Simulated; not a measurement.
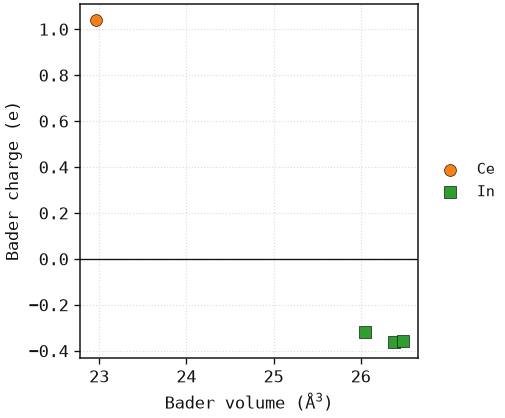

Bader charges of the atoms (positive: electrons lost), against the volumes of their basins.

Structure: CeIn3, space group P1, 4 atoms in the cell.

Level of theory: DFT with PBE, PAW plane waves, spin-polarised, 4×4×4 k mesh, 420 eV cutoff, cold smearing of 0.062 eV.

### Which way does charge flow, and how much?

The Bader charges are Ce +1.04 e and In −0.35 e. Electrons move from Ce to In, 1.0 e a cell.

### Which atoms take the most room?

In has the largest basins, 26.3 Å³ on average, and Ce the smallest, 23.0 Å³.

The run may have settled in a state above the lowest, so this need not be the ground state. The cell is at 6 GPa in this functional.

Run time: the run behind this (4 atoms in its input) needed 52 s (wall time) on one thread (processor not recorded). The program was a development build.
